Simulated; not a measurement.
## Energy of Sn along an even scaling of the cell

System: Sn (2 atoms in the cell).
Method: DFT, BLYP, plane waves (420 eV) with PAW, scalar-relativistic, no spin polarisation.

The 5 runs differ only in the geometry, by an even scaling of the cell at fixed fractional positions.

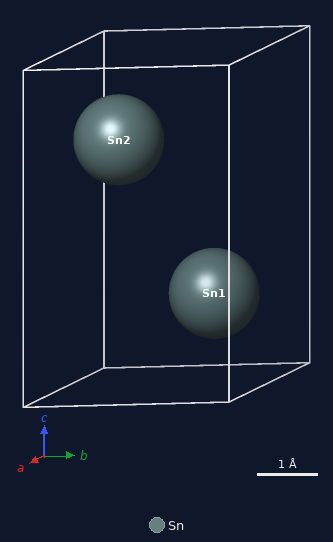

Figure 1. The structure of run 3 (spheres-only view of the cell of the calculation, seen slightly off an axis; atoms are numbered from 1 in the order of the input).

**Input of run 3**
```yaml
crystal:
  lattice:
    - [3.4933755466, 0.0, 0.0]
    - [-1.7466877733, 3.0253519683, 0.0]
    - [0.0, 0.0, 5.8021862158]
  atoms:
    - { symbol: Sn, position: [0.3333333333, 0.6666666667, 0.25] }
    - { symbol: Sn, position: [0.6666666667, 0.3333333333, 0.75] }
hamiltonian:
  xc: blyp
  pseudopotentials:
    kind: paw
    paw:
      Sn: "pseudopotentials/Sn.paw"
basis:
  ecutwfc: 420
  fft_grid_basis: typed
kpoints:
  mp_grid: { grid: [12, 12, 6], shift: [0, 0, 0] }
magnetization:
  spin_polarized: false
scf:
  occupations: { method: fermi_dirac, width: 0.1 }
  lower_state_search: "off"
output:
  stress: true
```

Run 4 differs from it as follows:
```diff
-    - [3.4933755466, 0.0, 0.0]
-    - [-1.7466877733, 3.0253519683, 0.0]
-    - [0.0, 0.0, 5.8021862158]
+    - [3.5393462862, 0.0, 0.0]
+    - [-1.7696731431, 3.0651637966, 0.0]
+    - [0.0, 0.0, 5.8785395273]
```

**Results, with one run withheld**

```tsv
run	volume per atom (Å³)	free energy per atom, from the lowest run given (meV)	pressure (GPa)
1	26.981	63.56	6.18
2	28.208	26.26	3.66
3	30.661	0.00	0.05
4	31.887	?	?
5	34.340	38.20	−3.02
```

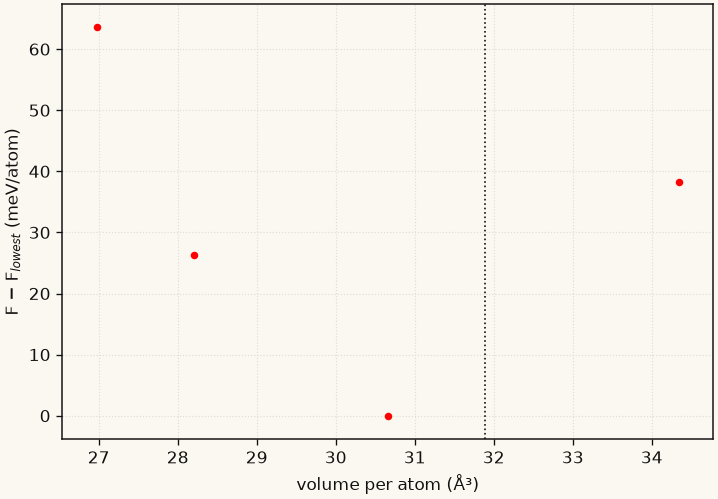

Figure 2. Free energy per atom of the runs given; the dotted line marks run 4.

What should run 4 give?

A quadratic polynomial in V^(−2/3) (the Birch–Murnaghan form), fitted to the 4 runs given, misses them by at most 0.38 meV per atom. With x = V^(−2/3) − 0.10395 Å⁻², it reads F = 2.8981 + 3058.8 x + 7.3808e+05 x² (meV per atom). At run 4 it gives 4.09 meV per atom, and the run itself gives 4.67. The slope of the fit gives a pressure −dF/dV of −1.20 GPa there, and the run prints −1.22 GPa. The fit has its minimum at 30.752 Å³ per atom, where V d²F/dV² gives 35.5 GPa. Cell shape and fractional positions are held, so this is the stiffness under even scaling; the relaxed bulk modulus wasn't computed.

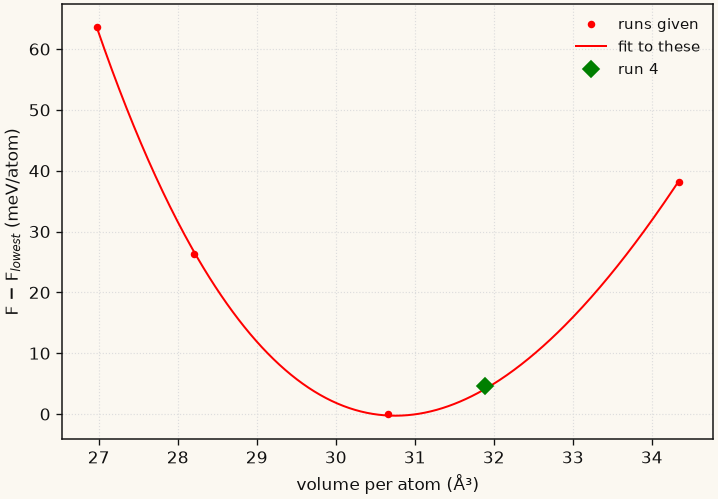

Figure 3. The fit and the withheld run.

**Output, shortened to warnings, some set-up lines, iterations and results (run 4)**
```
Basis set: ecut = 420 eV, 1249 PW (Γ), exchange–correlation on 48×48×80 points (8 copies of the dense FFT grid, shifted against one another)
Symmetry: 24 space group operations
k-points: 76 of 864
Initial density: superposition of atomic densities (neutral atoms: chi_scale 0, normalization atom), corrected by the library's trained network
[...]
SCF iter   1: F=—  HF=-12080.800044 eV  |F-HF|=—  |Δ(HF+E_count)|=         —  Δρ=6.30e-3  dr2=2.10e-2  ethr=1.77e-3  ⟨swp⟩=5.6  Hψ=6630  notcnv=0
SCF iter   2: F=—  HF=-12080.796950 eV  |F-HF|=—  |Δ(HF+E_count)|=   3.09e-3  Δρ=4.07e-3  dr2=9.71e-3  ethr=7.50e-5  ⟨swp⟩=1.7  Hψ=2067  notcnv=0
SCF iter   3: F=—  HF=-12080.796427 eV  |F-HF|=—  |Δ(HF+E_count)|=   5.23e-4  Δρ=1.01e-3  dr2=6.60e-4  ethr=3.47e-5  ⟨swp⟩=2.2  Hψ=1677  notcnv=0
SCF iter   4: F=—  HF=-12080.796314 eV  |F-HF|=—  |Δ(HF+E_count)|=   1.13e-4  Δρ=2.56e-4  dr2=6.37e-5  ethr=2.36e-6  ⟨swp⟩=2.0  Hψ=2426  notcnv=0
SCF iter   5: F=—  HF=-12080.796342 eV  |F-HF|=—  |Δ(HF+E_count)|=   2.86e-5  Δρ=1.28e-4  dr2=8.40e-6  ethr=2.27e-7  ⟨swp⟩=3.0  Hψ=2575  notcnv=0
SCF iter   6: F=—  HF=-12080.796343 eV  |F-HF|=—  |Δ(HF+E_count)|=   6.61e-7  Δρ=2.50e-5  dr2=5.51e-7  ethr=3.00e-8  ⟨swp⟩=2.0  Hψ=2433  notcnv=0
SCF iter   7: F=-12080.796344 eV  HF=-12080.796344 eV  |F-HF|=1.43e-8  |Δ(HF+E_count)|=   8.05e-7  Δρ=3.67e-6  dr2=8.19e-9  ethr=3.57e-10  ⟨swp⟩=5.1  Hψ=4524  notcnv=0
SCF 1 converged in 7 iterations: F = -12080.796344 eV  dr2 = 8.19e-9
SCF converged after 7 iterations
Free energy (F): -12080.796344 eV
Harris-Foulkes:  -12080.796344 eV  (|F-HF|=1.43e-8)
Internal energy: -12080.755043 eV  (E = F + TS)
E sigma→0 (E₀):  -12080.775693 eV
Entropy (-TS):   -0.041301 eV (-20.651 meV/atom)
Fermi energy:    9.113444 eV
--- Per-component energies (eV) ---
  E_band       = -208.388895
  E_kinetic    = 370.867485
  E_local      = -1870.319701  (includes V_loc(G=0)·N_el)
  E_nonlocal   = -67.047057
  E_hartree    = 1120.859523
  E_xc         = -759.969184
  E_vxc        = -187.749826  (∫ρ·V_xc dr)
  E_paw        = -8304.436390  (= ΣΔE_a)
  E_vpaw       = -695.859999  (= ΣTr[D̂ρ^β])
  E_aug_tail   = -0.000001  (compensation charges beyond the density's cutoff)
  E_ewald      = -2570.457163
  E_core_change = -0.252554  (= ΣΔE_core)
  E_smearing   = -0.041301  (= −TS)
  E_closure    = 0.000000  (closes the sum)
  Σ components = -12080.796344   (vs F -12080.796344, Δ=0.00e0)
--- Stress (GPa, compression-positive) ---
       -1.166033       0.000000       0.000000
        0.000000      -1.166033       0.000000
        0.000000       0.000000      -1.324910
  P = ⅓ Tr σ = -1.2190 GPa (-12.190 kbar)
```

Time and hardware: 5 timed runs behind this (BLYP equation of state; inputs of 2 atoms) took 1.9 to 2.7 s of wall time each (median 2.1 s), on 2 threads of Arm Neoverse V1. The hosts were shared with other jobs. The program was a development build.
